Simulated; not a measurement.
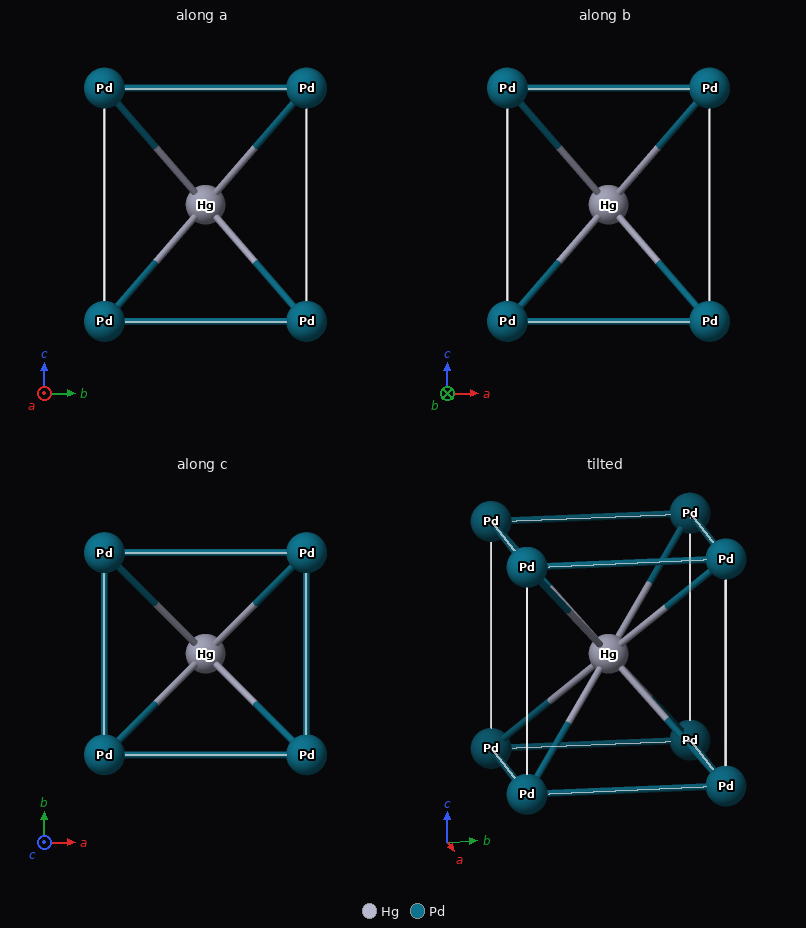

This ball-and-stick model is shown along the a axis, along the b axis, along the c axis and slightly off an axis. Atoms at the boundary of the conventional unit cell (the box) are drawn once for each face, edge or corner they touch.

Lattice parameters: a = 3.208 Å, b = 3.208 Å, c = 3.702 Å, α = 90.00°, β = 90.00°, γ = 90.00°. Put a along x and b in the xy plane.

### Turn the picture into a POSCAR file.

```
Hg Pd
1.0
     3.208    0.000    0.000
     0.000    3.208    0.000
     0.000    0.000    3.702
Hg Pd
1 1
Direct
  0.5000 0.5000 0.5000
  0.0000 0.0000 0.0000
```

Where the cell comes from: a generated cell, made by putting these elements into a known structure type (the compound may or may not exist in this form). No relaxation was applied. It went into a calculation with the program.

At this level of theory the cell isn't at rest (stretched, at -6 GPa), so its distances can differ from those at equilibrium, the more so the softer the solid.

Timing: the run behind this (4 atoms in its input) took 24 s (wall time) on 2 threads (processor not recorded). The program was a development build.
